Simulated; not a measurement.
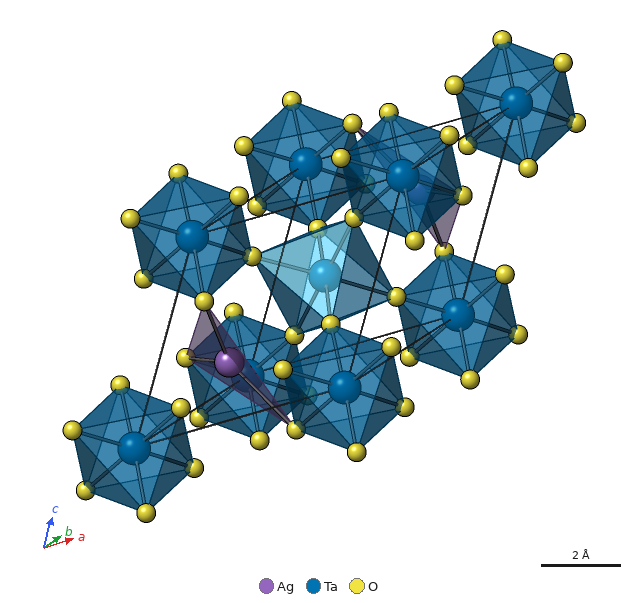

Polyhedral drawing of the structure, looking from a general direction. One simulation cell is framed, with atoms on its boundary repeated. A few atoms beyond the faces are included.

The input file of the run:
```yaml
crystal:
  lattice:
    - [2.7609373156, 1.5940279024, 4.5879011449]
    - [-2.7609373156, 1.5940279024, 4.5879011449]
    - [0.0, -3.1880558047, 4.587901145]
  atoms:
    - { symbol: Ag, position: [0.7450466686, 0.7450466686, 0.7450466686] }
    - { symbol: Ag, position: [0.2450466686, 0.2450466686, 0.2450466686] }
    - { symbol: Ta, position: [0.4958944585, 0.4958944585, 0.4958944585] }
    - { symbol: Ta, position: [0.9958944585, 0.9958944585, -0.0041055415] }
    - { symbol: O, position: [0.6859855912, 0.2432577262, 0.8018155555] }
    - { symbol: O, position: [0.8018155555, 0.6859855912, 0.2432577262] }
    - { symbol: O, position: [0.1859855912, 0.3018155555, 0.7432577262] }
    - { symbol: O, position: [0.2432577262, 0.8018155555, 0.6859855912] }
    - { symbol: O, position: [0.7432577262, 0.1859855912, 0.3018155555] }
    - { symbol: O, position: [0.3018155555, 0.7432577262, 0.1859855912] }
kpoints:
  mp_grid: { grid: [4, 4, 4] }
  band_path:
    path:
      - [0.0, 0.0, 0.0]
      - [-0.5, -0.5, -0.5]
      - [-0.5, -0.2471437959, -0.7528562041]
      - [-0.2471437959, 0.2471437959, -0.5]
      - [0.0, 0.0, -0.5]
      - [0.0, 0.373571898, -0.373571898]
      - [-0.373571898, 0.0, -0.626428102]
      - [-0.5, 0.0, -0.5]
      - [0.15625, 0.15625, -0.375]
      - [0.0, 0.5, 0.5]
    npoints: 1
hamiltonian:
  xc: pbe0
scf:
  occupations: { method: fixed }
  n_extra_bands: 6
output:
  forces: true
  stress: true
  eigenvalues: true
  write_density: true
  write_potential: true
  elf: true
  volumetric_format: npy
```
Run as:
```sh
dft run input.yaml --threads 4 --pin off --max-ram 7372MiB --backend cpu --events-out ev --progress --plain --runs-dir out
```

The numbers come from DFT, PBE0, plane waves, PAW, using wavefunction cutoff 420 eV, a 4×4×4 mesh of k-points, no spin polarisation.

Q: Does it come out as a metal, or with a gap?

A: An insulator at this level, with a gap of 4.18 eV, indirect; the smallest direct gap is 4.28 eV.

Q: State the hydrostatic pressure.

A: The computed pressure is -0.3 GPa (stretched: it would shrink).

Starting structure: a structure type filled with these elements by a generator (whether the compound takes this form wasn't checked). Earlier steps of the study may have refined or changed the cell and positions. An electronic-structure calculation with the program was run on it.

Run time: the PBE0 single point behind this (10 atoms in its input) took 3.7 min of wall time on 4 threads of Intel Xeon Platinum 8259CL (Skylake/Cascade Lake), with a peak memory of 2.4 GiB. The host was shared, so the time is rough. The program was a development build.
